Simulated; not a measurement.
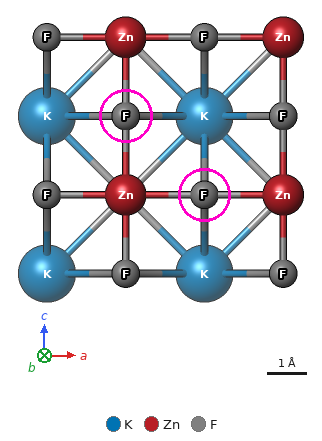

Perfect KZnF3. Style: ball-and-stick. Shown: the atoms within 5.1 Å of one point, in a slice 4.2 Å thick across the line of sight, along the b axis.

All numbers below come from DFT, PBEsol, PAW, plane waves. Set-up: plane-wave cutoff 420 eV; k-point mesh 1 × 1 × 1; mesh shifted by (0.25, 0.25, 0.25); no spin polarisation. Fermi-Dirac smearing of 0.01 eV. The axes drawn are those of the host's conventional cell.

A fluorine atom is replaced by zinc and an extra fluorine atom is put between the host's atoms (an interstitial), the two sites 3.5 Å apart at the ringed places, in charge state 0. The supercell has 40 sites, and the atoms are relaxed at the host's cell.

> Predict the relaxed surroundings of the defect.

In the host the F atom has 2 Zn at 2.03 Å; the Zn atom ends with 2 F at 2.00 Å. The F atom starts at a place that has, in the undisturbed host, about 2 K at 2.02 to 2.03 Å, 4 F at 2.02 to 2.03 Å around it and ends with 2 Zn at 2.00 to 2.12 Å, 1 F at 2.33 Å. Of the host's atoms, a fluorine atom moves furthest from its site, by 1.14 Å. The Zn atom itself moves about 1.24 Å from where it was put, the exact value depending on how a shift of the host is counted. The F atom itself moves about 0.85 Å from where it was put, the exact value depending on how a shift of the host is counted.

The relaxed defect, seen from the same direction:

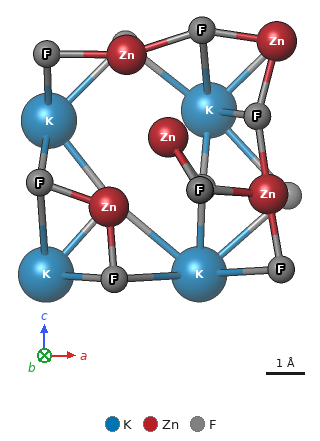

Limits of the set-up: the periodic images lie only 8.1 Å apart, so the values are limited by the cell's size.

The PBEsol relaxation behind this (41 atoms in its input) needed 26 s on 8 threads of Intel Xeon Gold 6455B. Launch command: `dft run in.yaml --threads 8 --pin off --max-ram 13300MiB --runs-dir r --events-out ev --progress --plain`. The machine was shared, so the time is rough. The program was a development build.
